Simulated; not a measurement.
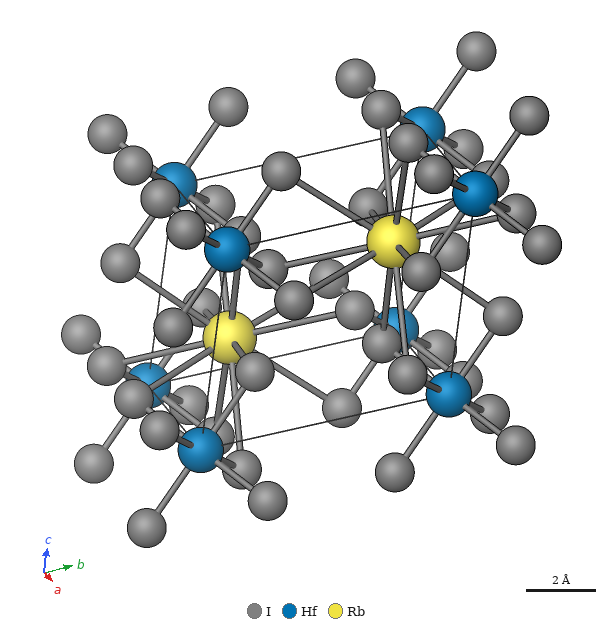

Shown here is a ball-and-stick view of the crystal, taken slightly off an axis. The wireframe shows the simulation cell. Some neighbours outside the box are added.

```yaml
crystal:
  lattice:
    - [0.00000, 5.69438, 5.69438]
    - [5.69438, 0.00000, 5.69438]
    - [5.69438, 5.69438, 0.00000]
  atoms:
    - { symbol: I, position: [0.75630, 0.24370, 0.24370] }
    - { symbol: I, position: [0.24370, 0.75630, 0.24370] }
    - { symbol: I, position: [0.24370, 0.75630, 0.75630] }
    - { symbol: I, position: [0.75630, 0.24370, 0.75630] }
    - { symbol: I, position: [0.24370, 0.24370, 0.75630] }
    - { symbol: I, position: [0.75630, 0.75630, 0.24370] }
    - { symbol: Hf, position: [0.00000, 0.00000, 0.00000] }
    - { symbol: Rb, position: [0.25000, 0.25000, 0.25000] }
    - { symbol: Rb, position: [0.75000, 0.75000, 0.75000] }
```

Method used: DFT, PAW plane waves, r2SCAN. It ran with a kinetic-energy cutoff of 500 eV, k-point mesh 4×4×4, Fermi-Dirac smearing of 0.1 eV, no spin polarisation.

How are the electrons shared out in a Bader analysis?

Answer. Rb +0.87 e; Hf +2.08 e; I -0.64 e.

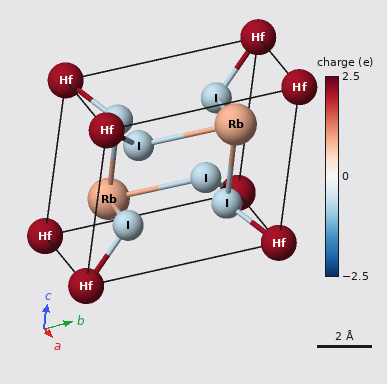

The atoms coloured by those charges.

Note that this is a generated cell, made by putting these elements into a known structure type (the compound may or may not exist in this form), and that it hasn't been relaxed. A calculation with the program used it as input.

At this level of theory the cell isn't at rest (force components up to 0.7 eV/Å), so its distances can differ from those at equilibrium, the more so the softer the solid.

The run behind this (9 atoms in its input) took 4.1 min of wall time on one thread (processor not recorded). The program was a development build.
